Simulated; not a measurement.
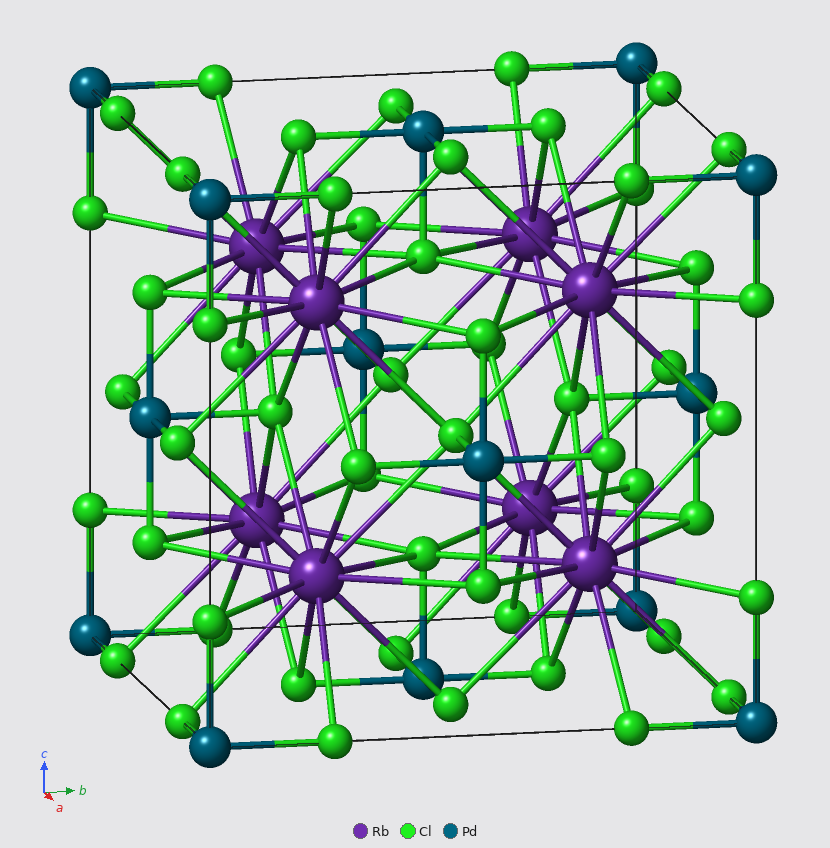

This ball-and-stick model is shown slightly off an axis. The lines enclose the conventional unit cell; boundary atoms appear with their images. Cell: a = 10.23 Å, b = 10.23 Å, c = 10.23 Å, α = 90.00°, β = 90.00°, γ = 90.00°.

The structure comes from a generated cell, made by putting these elements into a known structure type (the compound may or may not exist in this form). The atoms were relaxed in a fixed cell with DFT, PAW plane waves, r2SCAN.

**Describe the arrangement of the atoms.**

The formula is Rb₂PdCl₆. The symmetry is that of Fm-3m (No. 225), on a face-centred cubic lattice. The cell has 36 atoms, namely 8 Rb, 4 Pd, 24 Cl. Each Rb atom is coordinated by twelve Cl in a distorted cuboctahedral arrangement at about 3.6 Å. Each Cl atom is coordinated by four Rb and one Pd in a distorted square pyramidal arrangement (about 3.6 Å to Rb, 2.3 Å to Pd). Each Pd atom is coordinated by six Cl in an octahedral arrangement at about 2.3 Å. With all bonds counted the structure is a three-dimensional framework. Leaving out the bonds to Rb, what remains is separate PdCl6 groups.

Method used: DFT, PAW plane waves, r2SCAN. It ran with a basis cut at 500 eV, k-points about 0.21 Å⁻¹ apart, Gaussian smearing of 0.055 eV, no spin polarisation.

**What is the band gap, if any?**

A semiconductor at this level, with a gap of 1.64 eV on the k-mesh.

**What does a Bader analysis give?**

Rb +0.89 e; Pd +1.05 e; Cl -0.47 e.

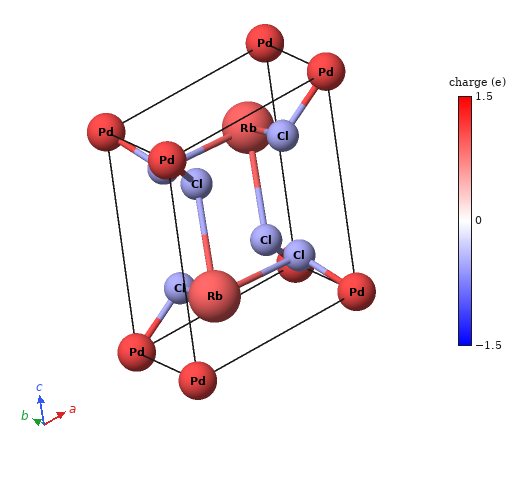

The atoms coloured by those charges. The run's cell of 9 atoms is drawn, so axes and origin can differ from the first picture.

**Is the structure relaxed at this level of theory?**

No. The largest force is 0.01 eV/Å. The pressure is -0.9 GPa, so the cell would contract.

The run behind this (9 atoms in its input) needed 70 s on 2 threads of Arm Neoverse V1. Command: `dft run input.yaml --threads 2 --pin off --max-ram 3584MiB --backend cpu --events-out ev --progress --plain --runs-dir out`. The host was shared, so the time is rough. The program was a development build.
